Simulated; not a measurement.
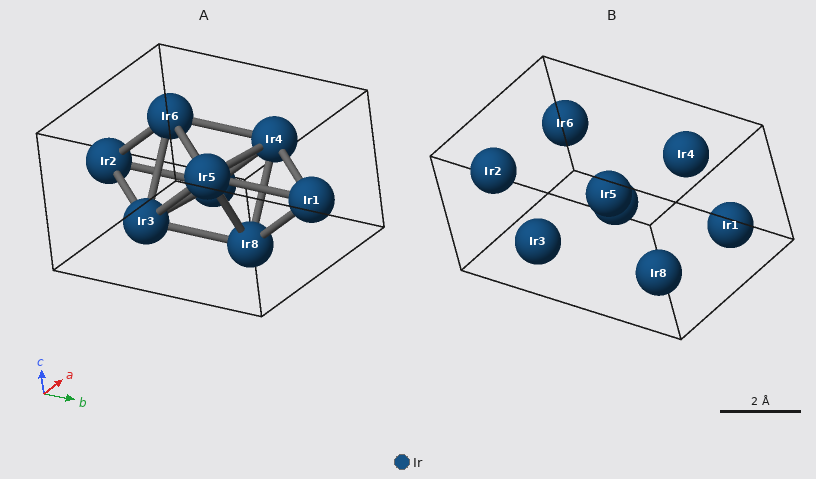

Two geometries of crystalline Ir (built on the O_12 type) (coarse preliminary run), drawn at one scale. One is the start of a relaxation, the other its converged end. A ball-and-stick model of the cell of the calculation, seen from a free direction.

Method: DFT PBE, scalar-relativistic, plane waves, PAW. Set-up: plane-wave cutoff 420 eV; k-point mesh 4 × 4 × 4; occupations gaussian; smearing width 0.1 eV; no spin polarisation; cell and atoms relaxed; force threshold 0.04 eV/Å; at most 70 steps.

### Which one is relaxed?

Structure A is the relaxed one. Case: O type (C2/m, No. 12). After 11 accepted moves (14 points after the start) the energy has fallen by 21897 meV per atom. Largest force component: 210 eV/Å at the start, 0.0099 eV/Å at the end. Pressure: 513.93 GPa at the start and −0.04 GPa at the end. The line search rejected the trial step at point 9 of the run, counted from 0. The SCF was repeated twice at an unchanged geometry on a basis and grid sized afresh for the cell, which shifted the energy by 17.3 meV per atom at most. The largest moves relative to the cell, 0.62 Å, are those of Ir atoms. The volume changes by −5.1 %, with a = b 5.832 → 5.409 Å (−7.3 %), c 4.435 → 5.021 Å (+13.2 %), α 111.2° → 105.4°, β 111.2° → 105.4°, γ 70.5° → 59.9°. Near-neighbour distances that change, for instance: Ir–Ir 1.431 → 2.538 Å, Ir–Ir 3.593 → 2.701 Å, Ir–Ir 3.452 → 2.701 Å, Ir–Ir 3.213 → 2.725 Å. New near contacts form: Ir–Ir (3.45 → 2.70 Å), Ir–Ir (3.59 → 2.70 Å). Bond angles that change, for instance: Ir–Ir–Ir 84.3° → 59.9°, Ir–Ir–Ir 96.1° → 120.1°. The space group, which depends on the tolerance, stays C2/m (No. 12). The run took roughly 2 core-minutes on a shared host.
